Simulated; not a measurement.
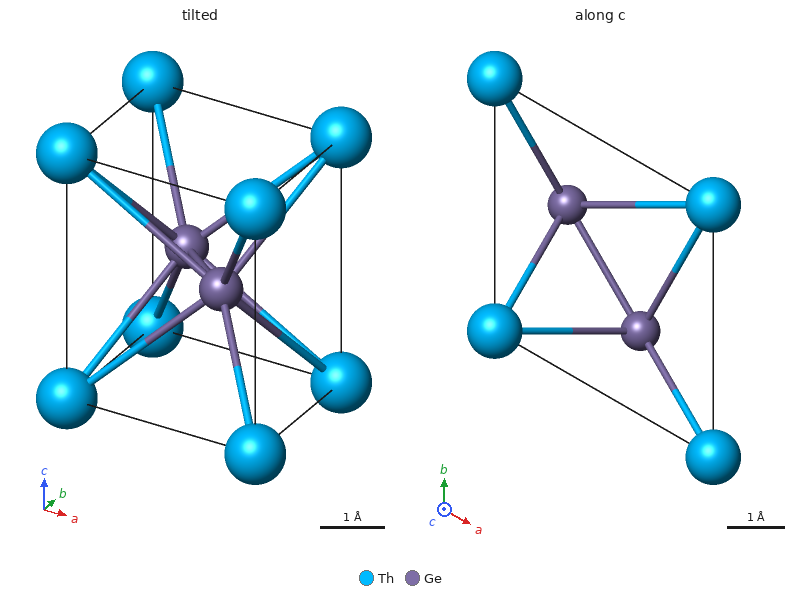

We look at a ball-and-stick model of the crystal slightly off an axis and along the c axis. The parallelepiped is the conventional unit cell. Cell: a = 4.45 Å, b = 4.45 Å, c = 4.03 Å, α = 90.00°, β = 90.00°, γ = 120.00°.

The initial geometry was a structure type filled with these elements by a generator (whether the compound takes this form wasn't checked). Earlier steps of the study may have refined or changed the cell and positions. An electronic-structure calculation with the program was run on it.

Describe the crystal.

The solid is ThGe2. Space group P6/mmm (No. 191), lattice primitive hexagonal. Type of structure: AlB₂ type. With Z = 1, the cell contains 1 Th, 2 Ge. Each Th is bonded to twelve Ge at about 3.3 Å. Ge bonds to six Th and three Ge (about 3.3 Å to Th, 2.6 Å to Ge). The bonds build a three-dimensional framework.

The calculation used an electronic-structure code, DFT PBE, scalar-relativistic, plane waves, PAW, with plane waves up to 420 eV, k-grid 10×10×8, Gaussian smearing of 0.05 eV, no spin polarisation.

Metal or not?

No gap: in this calculation bands cross the Fermi level.

What does a Bader analysis give?

Th +1.53 e; Ge -0.76 e.

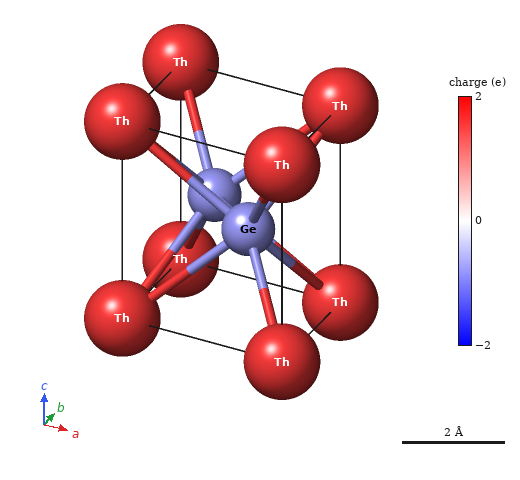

The atoms coloured by those charges. The run's cell of 3 atoms is drawn.

Is this the optimised geometry for these settings?

Yes. All forces vanish to within 0.01 eV/Å. The pressure is 0.0 GPa, close to zero.

Time and hardware: a run of the PBE single point behind this (3 atoms in its input) took 39 s (wall time) on 2 threads of Intel Xeon Platinum 8259CL (Skylake/Cascade Lake), with a peak memory of 0.58 GiB. Command: `dft run input.yaml --threads 2 --pin off --max-ram 3072MiB --backend cpu --events-out ev --progress --plain --runs-dir out`. The host was shared, and the program was a development build.
